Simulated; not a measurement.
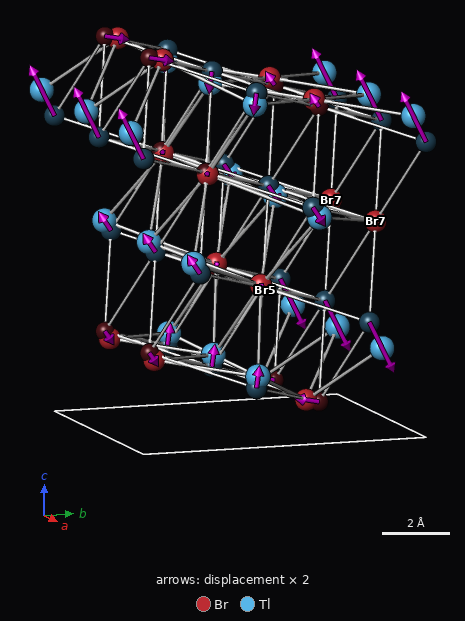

This is a relaxation of a slab of composition Tl6Br7 (cut from the Pm-3m phase). The starting structure is drawn faded, the final one solid; purple arrows show the displacements, magnified 2 times.

A ball-and-stick model of the 2 × 1 repeat of the cell, outlined in the plane, without the vacuum, seen slightly off an axis.

The slab is the (2 1 0) face of TlBr.

The calculation used an electronic-structure code, DFT PBE, scalar-relativistic, plane waves, PAW. Settings: plane-wave cutoff 420 eV; k-point mesh 7 × 3 × 1; occupations gaussian; smearing width 0.05 eV; no spin polarisation; dipole correction; atoms relaxed in a fixed cell; force threshold 0.02 eV/Å; at most 60 steps.

Q: Which element moves most?

A: Thallium: up to 0.91 Å, against 0.42 Å for bromine.

Q: What happened in the run?

A: The largest moves, 0.91 Å, are those of Tl atoms. Largest moves by element: Tl 0.91 Å, Br 0.42 Å. The cell doesn't change. Some distances before and after: Br–Tl 3.510 → 4.174 Å, Br–Tl 3.510 → 4.105 Å, Br–Tl 3.510 → 3.877 Å, Br–Tl 3.510 → 3.209 Å. Over 8 geometry steps the energy falls by 0.554 eV per cell of the calculation. Largest force component: 0.38 eV/Å at the start, 0.0063 eV/Å at the end.

Limits of the set-up: the cell has an odd number of electrons but was run without spin polarisation.

Cost: the PBE relaxation behind this (13 atoms in its input) took 3 min of wall time on 4 threads of Arm Neoverse V2, with a peak memory of 1.9 GiB. Command: `dft run input.yaml --threads 4 --pin off --max-ram 10240MiB --backend cpu --events-out ev --progress --plain --runs-dir out`. The host was shared, so the time is rough. The program was a development build.
